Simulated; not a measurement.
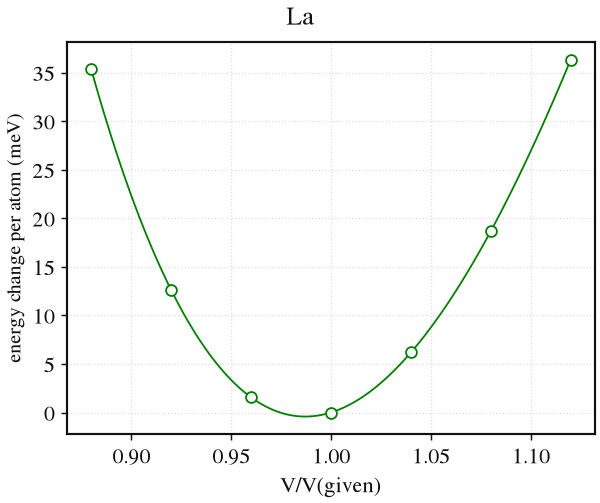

The plot gives the computed energy change per atom against V/V(given) for La, space group Pm-3m (No. 221).

The given structure:
```
CELL_PARAMETERS angstrom
3.44096 0.00000 0.00000
0.00000 3.44096 0.00000
0.00000 0.00000 3.44096
ATOMIC_POSITIONS crystal
La 0.00000 0.00000 0.00000
```

Method: plane-wave DFT, scalar-relativistic PAW made under PBE with cores redone for the functional, no dispersion; the given relaxed cell is scaled uniformly, energy at zero smearing counts from the unscaled cell, pressure at the given Fermi-Dirac smearing is positive in compression. Level: BLYP, no spin polarisation.

wave cutoff 420 eV; smearing width 0.1 eV; k mesh 10×10×10.

V(given) is 40.74 Å³/atom.

From this curve and the settings, what does the calculation give for the pressure at the same points?

The pressure falls from 3.15 GPa at V/V(given) 0.88 to −1.80 GPa at 1.12, and changes sign near 1.00.

```csv
V/V(given),pressure (GPa)
0.88,3.15
0.92,1.89
0.96,0.84
1.00,-0.02
1.04,-0.72
1.08,-1.31
1.12,-1.80
```

Cost: 7 timed runs behind this (BLYP equation of state) needed 0.69 to 1.1 s of wall time each (median 0.71 s), on 2 threads of Arm Neoverse V2. The hosts were shared, so the times are rough. The program was a development build.
